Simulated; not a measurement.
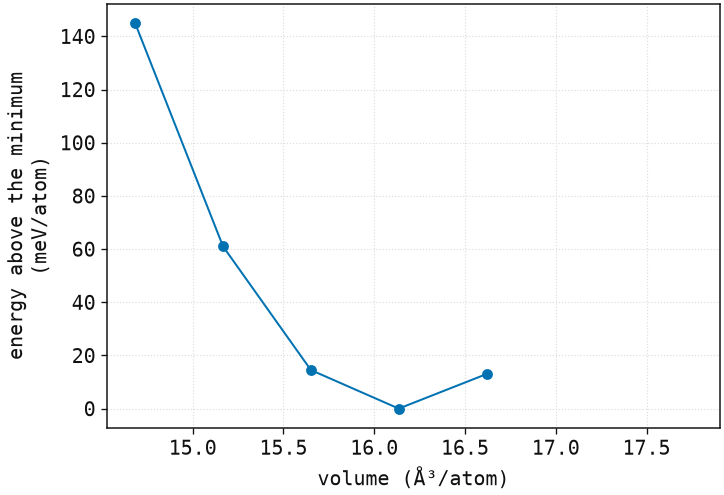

Plotted: energy above the minimum against volume for W, space group Im-3m (No. 229).

Starting cell:
```xyz
1
Lattice="0.0000 2.2513 2.2512 1.5918 0.0000 2.2512 1.5918 2.2513 0.0000" Properties=species:S:1:pos:R:3 pbc="T T T"
W     0.0000    0.0000    0.0000
```

How it was computed, with an electronic-structure code: third-order Birch-Murnaghan fit to density functional energies at scaled volumes of the given relaxed cell, shape and atoms relaxed at each volume (as far as symmetry leaves them free); energies count from the fitted minimum; plane waves with PAW datasets, Γ-centred k mesh. Level: PBE, no spin polarisation.

wave cutoff 420 eV; k mesh 24×24×24; occupations Gaussian; smearing width 0.1 eV.

The points at volume 17.103 Å³/atom and 17.749 Å³/atom are left out of the plot. What values does the calculation give there?

| volume (Å³/atom) | energy above the minimum (meV/atom) |
| --- | --- |
| 17.103 | 49.6 |
| 17.749 | 129.3 |

Wall times, where recorded: PBE fixed-volume relaxation (6 runs), 85 s to 1.7 min each; PBE cell relaxation, 3.2 min. They ran on one thread of Arm Neoverse N1. Each time covers all that its run computed. The hosts were shared with other jobs. The program was a development build.
